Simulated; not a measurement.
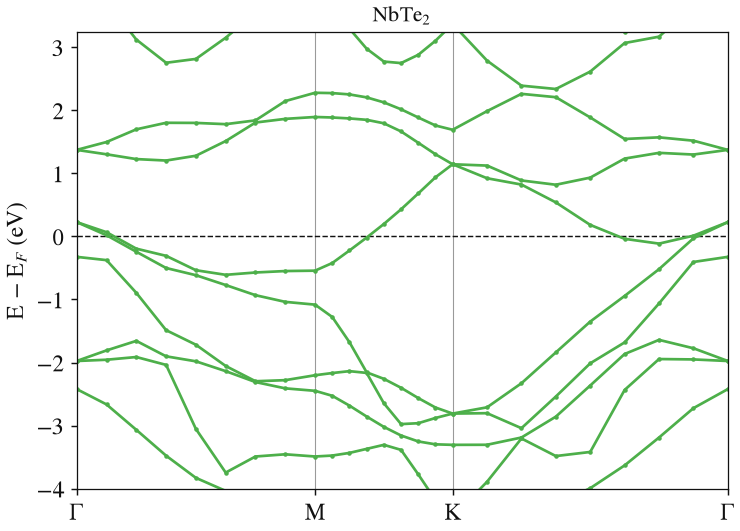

What does this figure show?

Band structure of NbTe2 (slab), 3 atoms in the cell, 1T type. Computed with an electronic-structure code: DFT r2SCAN, scalar-relativistic, plane waves, PAW, no spin polarisation, 15×15×1 k mesh, 500 eV cutoff. Energies are counted from the Fermi level.

A metal: 2 bands cross the Fermi level along this path. Bands cross the Fermi level on every line of the path. At Γ the nearest levels lie 0.32 eV below and 0.23 eV above the Fermi level.

Timing: the r2SCAN single point behind this (3 atoms in its input) needed 55 s on one thread (processor not recorded). The program was a development build.
